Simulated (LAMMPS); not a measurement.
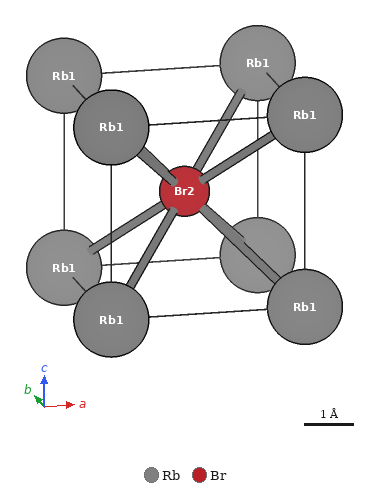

Figure 1. The structure as given in the input (ball-and-stick view of the cell of the calculation, seen slightly off an axis; atoms are numbered from 1 in the order of the input). Near neighbours in the crystal (not all of them lie inside the picture): Rb has 8 Br at 3.57 Å; Br has 8 Rb at 3.57 Å.

# Single-point calculation, with input and output: RbBr

RbBr (Pm-3m, 2 atoms in the cell), computed with classical potential ffield.eim (style eim) (LAMMPS 22 Jul 2025 update 4).

The structure was built on a prototype by a generator. The geometry comes from this level: r2SCAN.

### Input
```
units metal
boundary p p p
atom_style charge
read_data data.lmp
pair_style eim
pair_coeff * * Rb Br ffield.eim Rb Br
thermo_style custom step pe press pxx pyy pzz pyz pxz pxy vol fmax
thermo_modify format float %.8f
dump 1 all custom 1 dump.lmp id type x y z fx fy fz
dump_modify 1 sort id format float %.8f
run 0
```

### File data.lmp
```
crystal

2 atoms
2 atom types

0.0 4.12792662 xlo xhi
0.0 4.12792662 ylo yhi
0.0 4.12792662 zlo zhi
-0.00000000 -0.00000000 -0.00000000 xy xz yz

Masses

1 85.4678
2 79.9040

Atoms

1 1 0.0 0.00000000 0.00000000 0.00000000
2 2 0.0 2.06396331 2.06396331 2.06396331
```

Machine: 1 thread of Arm Neoverse V1, 24 GiB of memory available, shared host.

Launched with:
```bash
lmp -in in.lmp -log none -nocite
```

### Output
```
using 1 OpenMP thread(s) per MPI task
Reading data file ...
  triclinic box = (0 0 0) to (4.1279266 4.1279266 4.1279266) with tilt (-0 -0 -0)
  1 by 1 by 1 MPI processor grid
  reading atoms ...
  2 atoms
  read_data CPU = 0.000 seconds
WARNING: No fixes with time integration, atoms won't move
Neighbor list info ...
  max neighbors/atom: 2000, page size: 100000
  master list distance cutoff = 11.282
  ghost atom cutoff = 11.282
  binsize = 5.641, bins = 1 1 1
  1 neighbor lists, perpetual/occasional/extra = 1 0 0
  (1) pair eim, perpetual
      attributes: half, newton on
      pair build: half/bin/atomonly/newton/tri
      stencil: half/bin/3d/tri
      bin: standard
Setting up Verlet run ...
  Unit style    : metal
  Current step  : 0
  Time step     : 0.001
Per MPI rank memory allocation (min/avg/max) = 3.365 | 3.365 | 3.365 Mbytes
   Step         PotEng         Press           Pxx            Pyy            Pzz            Pyz            Pxz            Pxy           Volume          Fmax
         0  -4.91232526 -52325.81273593 -52325.81273593 -52325.81273593 -52325.81273593 0.00000000 -0.00000000 -0.00000000 70.33895395 0.00000000
Loop time of 1.885e-06 on 1 procs for 0 steps with 2 atoms

53.1% CPU use with 1 MPI tasks x 1 OpenMP threads

MPI task timing breakdown:
Section |  min time  |  avg time  |  max time  |%varavg| %total
---------------------------------------------------------------
Pair    | 0          | 0          | 0          |   0.0 |  0.00
Neigh   | 0          | 0          | 0          |   0.0 |  0.00
Comm    | 0          | 0          | 0          |   0.0 |  0.00
Output  | 0          | 0          | 0          |   0.0 |  0.00
Modify  | 0          | 0          | 0          |   0.0 |  0.00
Other   |            | 1.885e-06  |            |       |100.00

Nlocal:              2 ave           2 max           2 min
Histogram: 1 0 0 0 0 0 0 0 0 0
Nghost:            557 ave         557 max         557 min
Histogram: 1 0 0 0 0 0 0 0 0 0
Neighs:            144 ave         144 max         144 min
Histogram: 1 0 0 0 0 0 0 0 0 0

Total # of neighbors = 144
Ave neighs/atom = 72
Neighbor list builds = 0
Dangerous builds = 0
```

### Results in brief

| quantity | value |
| --- | --- |
| outcome | converged |
| space group (tolerance 0.01 Å) | Pm-3m (221) |
| potential energy | −4.9123 eV |
| pressure | −5.23 GPa |
| largest force (length of the vector) | under 0.001 eV/Å |
| peak memory | 0.031 GiB |

The LAMMPS run behind this (2 atoms in its input) took 0.13 s (wall time) on one thread of Arm Neoverse V1. The machine was shared, so the time is rough.
